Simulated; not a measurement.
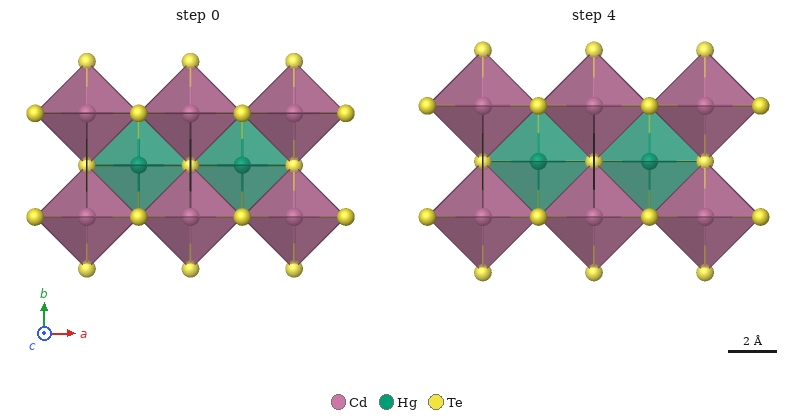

The structure of crystalline CdHgTe$_{2}$ (a generated structure, set up in P-4m2) (coarse preliminary run) before (left) and after (right) a relaxation, at one scale.

A polyhedral model of the cell of the calculation, repeated 2 × 1 × 1 with one cell outlined, seen along the c axis.

Method: DFT PBE, scalar-relativistic, plane waves, PAW. Set-up: plane-wave cutoff 420 eV; k-point mesh 4 × 4 × 4; occupations gaussian; smearing width 0.1 eV; no spin polarisation; cell and atoms relaxed; force threshold 0.04 eV/Å; at most 70 steps.

**What changed between the two?**

After 3 accepted moves (4 points after the start) the energy has fallen by 188 meV per atom. Largest force component: 0.19 eV/Å at the start, 0.0013 eV/Å at the end. Pressure: 11.08 GPa at the start and 0.06 GPa at the end. At 1 point the geometry stayed and the basis and grid were re-selected for the new cell (energy shift of 1.2 meV per atom at most each time). The largest moves relative to the cell, 0.012 Å, are those of Te atoms. Cd and Hg stay in place. The drawn cell changes as follows: a = b 4.396 → 4.714 Å (+7.2 %), c 6.217 → 6.585 Å (+5.9 %); the volume changes by +21.8 %. Some distances before and after: Hg–Te 2.692 → 2.882 Å, Cd–Te 2.692 → 2.868 Å. The space group stays P-4m2 (No. 115). Cost: 21 s on 1 thread of Intel(R) Xeon(R) 6975P-C (Granite Rapids), with other jobs on the host, peak memory 0.47 GiB.
